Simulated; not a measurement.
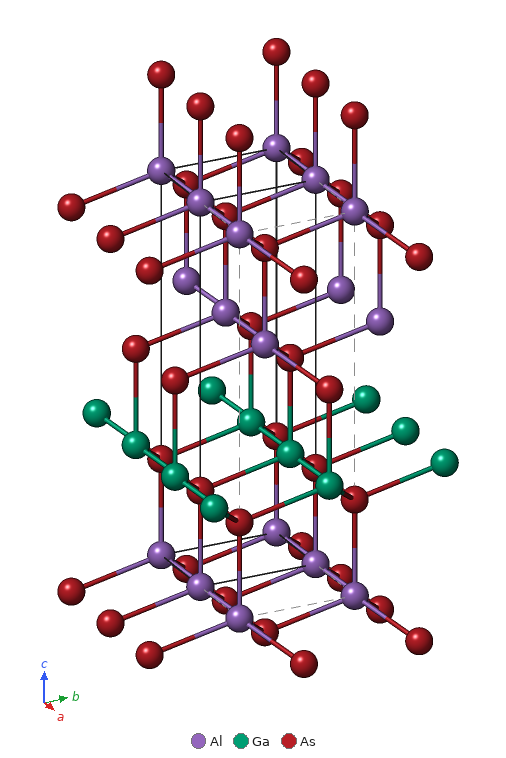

Structure drawing (ball-and-stick), viewed slightly off an axis. One conventional unit cell is drawn solid; the view covers 2×1×1 cells. The first bonded neighbours in the surrounding cells are also shown.

Al₂GaAs₃, space group P3m1 (No. 156), a = 4.01 Å, b = 4.01 Å, c = 9.82 Å, α = 90.00°, β = 90.00°, γ = 120.00°.

Computational set-up: unnamed code, difference of finished runs, DFT, HSE06, plane waves, PAW, plane-wave cutoff 420 eV.

> Is the electronic structure metallic or gapped?

A semiconductor at this level, with a gap of 1.98 eV.

Its origin is a structure type filled with these elements by a generator (whether the compound takes this form wasn't checked). Earlier steps of the study, as a rule a relaxation of our own, may have changed the cell and positions, so they can lie some per cent off the listed ones. The program was used for an electronic-structure calculation on it.
